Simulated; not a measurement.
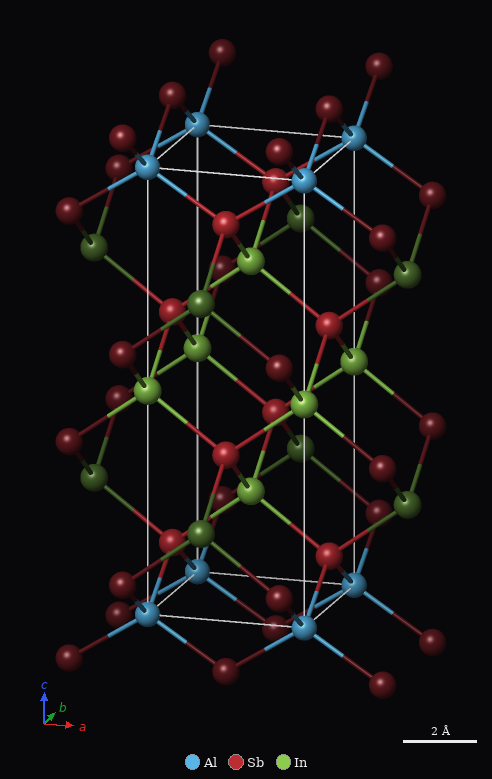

Ball-and-stick drawing of the structure, looking slightly off an axis. Thin lines show the conventional unit cell, with boundary atoms drawn in all their periodic places. Periodic images bonded to atoms of the box are shown as well, in fainter colours.

AlIn3Sb4, space group P-4m2 (No. 115), a = 4.567 Å, b = 4.567 Å, c = 12.906 Å, α = 90.00°, β = 90.00°, γ = 90.00°. It goes back to a structure type filled with these elements by a generator (whether the compound takes this form wasn't checked). Earlier steps of the study, as a rule a relaxation of our own, may have changed the cell and positions, so they can lie some per cent off the listed ones. An electronic-structure calculation with the program was run on it.

This one geometry was computed with an electronic-structure code (DFT, plane waves, PAW) at three levels of theory: HSE06, r2SCAN and PBE with spin-orbit coupling. It was relaxed beforehand with r2SCAN.

Which level gives the highest pressure at this volume, and what does that say about its equilibrium volume?

Highest: PBE with spin-orbit coupling (1.5 GPa), which points to the largest equilibrium volume. Lowest, with the smallest volume: HSE06 (-0.1 GPa) and r2SCAN (0.0 GPa). Levels within 0.5 GPa of each other can't be told apart.

How does the band gap change with the level of theory?

PBE with spin-orbit coupling: a gap of 0.06 eV, direct; r2SCAN: a gap of 0.46 eV, direct; HSE06: a gap of 0.71 eV, direct.

Collect the results in a table.

| level | cutoff (eV) | k-mesh of the run's cell | gap (eV) | pressure (GPa) |
| --- | --- | --- | --- | --- |
| HSE06 | 420 | 4×4×2 | 0.71 | -0.1 |
| r2SCAN | 500 | 6×6×2 | 0.46 | 0.0 |
| PBE with spin-orbit coupling | 420 | 6×6×2 | 0.06 | 1.5 |

Gaps are taken on the k-mesh, the band path or extra points of each run.

Timing: 3 timed runs behind this (inputs of 8 atoms) took 7.5 s to 1.8 min of wall time each, on 4 threads of Intel Xeon 6975P-C (Granite Rapids). Of these: r2SCAN single point, 7.5 s; HSE06 single point, 1.8 min. Launch command: `dft run input.yaml --threads 4 --pin off --max-ram 6451MiB --backend cpu --events-out ev --progress --plain --runs-dir out`. Each time covers all that its run computed. The hosts were shared, so the times are rough. The program was a development build.
